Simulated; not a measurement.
## ZnSe: a changed input and its effect

System: ZnSe (F-43m, 2 atoms in the cell).
Method of run 1: DFT LDA, scalar-relativistic, plane waves, PAW, no spin polarisation.

Text and figures count atoms from 1; the logs count them from 0 in places.

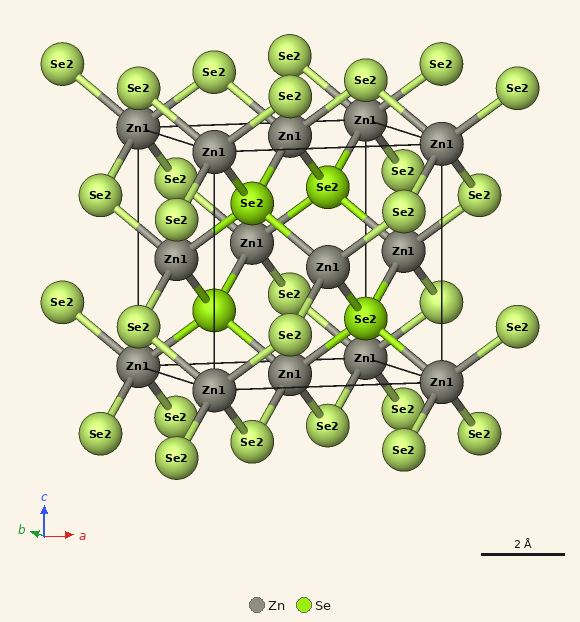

The structure as given in the input (ball-and-stick view of the cell 4 times as large as that of the calculation, set on its symmetry axes, seen slightly off an axis; neighbours outside the cell are drawn fainter; atoms are numbered from 1 in the order of the input). An atom can appear more than once, as a periodic image.

## Input file, run 1
```yaml
crystal:
  lattice:
    - [0.0, 2.9209304819, 2.9209304819]
    - [2.9209304819, 0.0, 2.9209304819]
    - [2.9209304819, 2.9209304819, 0.0]
  atoms:
    - { symbol: Zn, position: [0.0, 0.0, 0.0] }
    - { symbol: Se, position: [0.25, 0.25, 0.25] }
basis:
  ecutwfc: 420
kpoints:
  mp_grid: { grid: [6, 6, 6] }
hamiltonian:
  xc: lda
scf:
  occupations: { method: gaussian, width: 0.05 }
output:
  forces: true
  stress: true
  eigenvalues: true
```

Command:
```bash
dft run input.yaml --threads 4 --pin off --max-ram 12288MiB --backend cpu --events-out ev --progress --plain --runs-dir out
```

Hardware: 4 threads of Intel Xeon (Granite Rapids), 192 GiB of memory available, shared host.

## Output, shortened to warnings, some set-up lines, iterations and results (run 1)
```
Basis set: ecut = 420 eV, 941 PW (Γ)
Symmetry: 24 space group operations
k-points: 16 of 216 (time reversal used)
Initial density: superposition of atomic densities (neutral atoms: chi_scale 0, normalization atom), corrected by the library's trained network
[...]
SCF iter   1: F=—  HF=-8630.669489 eV  |F-HF|=—  |Δ(HF+E_count)|=         —  Δρ=5.15e-3  dr2=9.06e-3  ethr=1.77e-3  ⟨swp⟩=5.8  Hψ=1435  notcnv=0
SCF iter   2: F=—  HF=-8630.666786 eV  |F-HF|=—  |Δ(HF+E_count)|=   2.70e-3  Δρ=2.04e-3  dr2=9.51e-4  ethr=3.24e-5  ⟨swp⟩=2.1  Hψ=621  notcnv=0
SCF iter   3: F=—  HF=-8630.666656 eV  |F-HF|=—  |Δ(HF+E_count)|=   1.30e-4  Δρ=1.11e-3  dr2=2.65e-4  ethr=3.40e-6  ⟨swp⟩=2.0  Hψ=370  notcnv=0
SCF iter   4: F=—  HF=-8630.666641 eV  |F-HF|=—  |Δ(HF+E_count)|=   1.52e-5  Δρ=3.84e-4  dr2=6.73e-5  ethr=9.47e-7  ⟨swp⟩=2.0  Hψ=415  notcnv=0
SCF iter   5: F=—  HF=-8630.666606 eV  |F-HF|=—  |Δ(HF+E_count)|=   3.53e-5  Δρ=2.64e-5  dr2=5.12e-7  ethr=2.40e-7  ⟨swp⟩=2.0  Hψ=416  notcnv=0
SCF iter   6: F=-8630.666606 eV  HF=-8630.666606 eV  |F-HF|=7.07e-9  |Δ(HF+E_count)|=   1.30e-7  Δρ=6.70e-6  dr2=1.05e-8  ethr=3.57e-10  ⟨swp⟩=5.1  Hψ=1304  notcnv=0
SCF 1 converged in 6 iterations: F = -8630.666606 eV  dr2 = 1.05e-8
SCF converged after 6 iterations
Free energy (F): -8630.666606 eV
Harris-Foulkes:  -8630.666606 eV  (|F-HF|=7.07e-9)
Internal energy: -8630.666606 eV  (E = F + TS)
E sigma→0 (E₀):  -8630.666606 eV
Fermi energy:    5.620503 eV
--- Per-component energies (eV) ---
  E_band       = -420.693582
  E_kinetic    = 248.764471
  E_local      = -4538.749075  (includes V_loc(G=0)·N_el)
  E_nonlocal   = 28.581301
  E_hartree    = 2088.882352
  E_xc         = -237.555174
  E_vxc        = -150.068427  (∫ρ·V_xc dr)
  E_paw        = -3584.586073  (= ΣΔE_a)
  E_vpaw       = -186.985588  (= ΣTr[D̂ρ^β])
  E_aug_tail   = -0.000977  (compensation charges beyond the density's cutoff)
  E_ewald      = -2639.777935
  E_core_change = 3.774504  (= ΣΔE_core)
  E_smearing   = -0.000000  (= −TS)
  E_closure    = -0.000000  (closes the sum)
  Σ components = -8630.666606   (vs F -8630.666606, Δ=0.00e0)
--- Forces (eV/Å), atoms counted from 1 ---
  atom   1  Zn     0.00000000     0.00000000     0.00000000
  atom   2  Se    -0.00000000     0.00000000     0.00000000
  max |Σ_I F_I| component: 1.43e-16 eV/Å
--- Stress (GPa, compression-positive) ---
       -7.432073      -0.000000      -0.000000
       -0.000000      -7.432073       0.000000
       -0.000000       0.000000      -7.432073
  P = ⅓ Tr σ = -7.4321 GPa (-74.321 kbar)
```

For run 2 the input was changed thus:
```diff
-    - [0.0, 2.9209304819, 2.9209304819]
-    - [2.9209304819, 0.0, 2.9209304819]
-    - [2.9209304819, 2.9209304819, 0.0]
+    - [0.0, 2.7815807341, 2.7815807341]
+    - [2.7815807341, 0.0, 2.7815807341]
+    - [2.7815807341, 2.7815807341, 0.0]
```

What does this change do to the results?

With the same functional and potentials, run 2 lies 88.5 meV per atom lower. The gap on the mesh goes from 0.68 to 1.26 eV. The pressure goes from −7.43 to 0.20 GPa. The volume per atom goes from 24.92 to 21.52 Å³. The number of SCF iterations is the same. The plane waves at Γ go from 941 to 869.

## Output, shortened to warnings, some set-up lines, iterations and results (run 2)
```
Basis set: ecut = 420 eV, 869 PW (Γ)
Symmetry: 24 space group operations
k-points: 16 of 216 (time reversal used)
Initial density: superposition of atomic densities (neutral atoms: chi_scale 0, normalization atom), corrected by the library's trained network
[...]
SCF iter   1: F=—  HF=-8630.845847 eV  |F-HF|=—  |Δ(HF+E_count)|=         —  Δρ=5.24e-3  dr2=6.27e-3  ethr=1.77e-3  ⟨swp⟩=5.6  Hψ=1452  notcnv=0
SCF iter   2: F=—  HF=-8630.843905 eV  |F-HF|=—  |Δ(HF+E_count)|=   1.94e-3  Δρ=1.98e-3  dr2=8.41e-4  ethr=2.24e-5  ⟨swp⟩=2.0  Hψ=604  notcnv=0
SCF iter   3: F=—  HF=-8630.843794 eV  |F-HF|=—  |Δ(HF+E_count)|=   1.11e-4  Δρ=1.45e-3  dr2=3.95e-4  ethr=3.00e-6  ⟨swp⟩=2.0  Hψ=420  notcnv=0
SCF iter   4: F=—  HF=-8630.843684 eV  |F-HF|=—  |Δ(HF+E_count)|=   1.10e-4  Δρ=2.33e-4  dr2=1.79e-5  ethr=1.41e-6  ⟨swp⟩=2.0  Hψ=415  notcnv=0
SCF iter   5: F=—  HF=-8630.843677 eV  |F-HF|=—  |Δ(HF+E_count)|=   7.32e-6  Δρ=2.00e-5  dr2=1.88e-7  ethr=6.40e-8  ⟨swp⟩=2.0  Hψ=421  notcnv=0
SCF iter   6: F=-8630.843677 eV  HF=-8630.843677 eV  |F-HF|=2.78e-8  |Δ(HF+E_count)|=   5.58e-8  Δρ=4.68e-6  dr2=5.69e-9  ethr=3.57e-10  ⟨swp⟩=5.8  Hψ=1323  notcnv=0
SCF 1 converged in 6 iterations: F = -8630.843677 eV  dr2 = 5.69e-9
SCF converged after 6 iterations
Free energy (F): -8630.843677 eV
Harris-Foulkes:  -8630.843677 eV  (|F-HF|=2.78e-8)
Internal energy: -8630.843677 eV  (E = F + TS)
E sigma→0 (E₀):  -8630.843677 eV
Fermi energy:    7.875467 eV
--- Per-component energies (eV) ---
  E_band       = -376.616399
  E_kinetic    = 252.235634
  E_local      = -4319.504468  (includes V_loc(G=0)·N_el)
  E_nonlocal   = 27.334398
  E_hartree    = 2000.067449
  E_xc         = -239.836211
  E_vxc        = -152.954731  (∫ρ·V_xc dr)
  E_paw        = -3582.890276  (= ΣΔE_a)
  E_vpaw       = -183.866331  (= ΣTr[D̂ρ^β])
  E_aug_tail   = -0.000964  (compensation charges beyond the density's cutoff)
  E_ewald      = -2772.023742
  E_core_change = 3.774504  (= ΣΔE_core)
  E_smearing   = -0.000000  (= −TS)
  E_closure    = -0.000000  (closes the sum)
  Σ components = -8630.843677   (vs F -8630.843677, Δ=0.00e0)
--- Forces (eV/Å), atoms counted from 1 ---
  atom   1  Zn     0.00000000    -0.00000000     0.00000000
  atom   2  Se    -0.00000000     0.00000000     0.00000000
  max |Σ_I F_I| component: 1.76e-16 eV/Å
--- Stress (GPa, compression-positive) ---
        0.195664      -0.000000       0.000000
       -0.000000       0.195664       0.000000
       -0.000000       0.000000       0.195664
  P = ⅓ Tr σ = 0.1957 GPa (1.957 kbar)
```

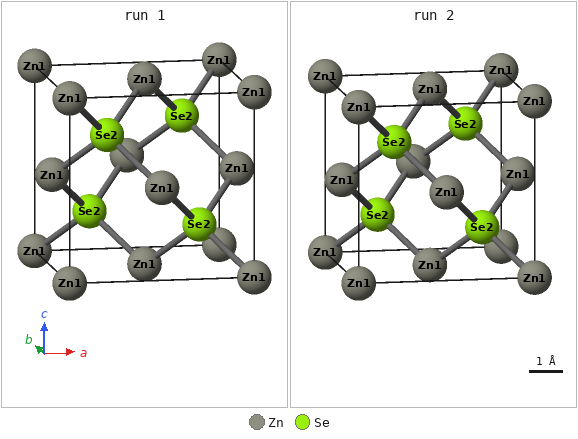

The two input geometries at one scale (ball-and-stick view of the cell 4 times as large as that of the calculation, set on its symmetry axes, seen slightly off an axis). No atom moves by more than 0.005 Å relative to the cell. The drawn cell changes as follows: a = b = c 5.842 → 5.563 Å (−4.8 %); the volume changes by −13.6 %. Among the contacts that change: Zn1–Se2 2.530 → 2.409 Å.

## The two runs side by side

| quantity | run 1 | run 2 |
| --- | --- | --- |
| outcome | converged | converged |
| free energy per atom (eV) | −4315.3333 | −4315.4218 |
| gap on the mesh (eV) | 0.68 | 1.26 |
| pressure (GPa) | −7.43 | 0.20 |
| volume per atom (Å³) | 24.92 | 21.52 |
| largest force (eV/Å) | 0.000 | 0.000 |
| SCF iterations | 6 | 6 |
| irreducible k-points | 16 | 16 |
| plane waves at Γ | 941 | 869 |

For run 1: The cell is under a tension of 7.4 GPa at this level, so it is not at its volume of zero pressure.
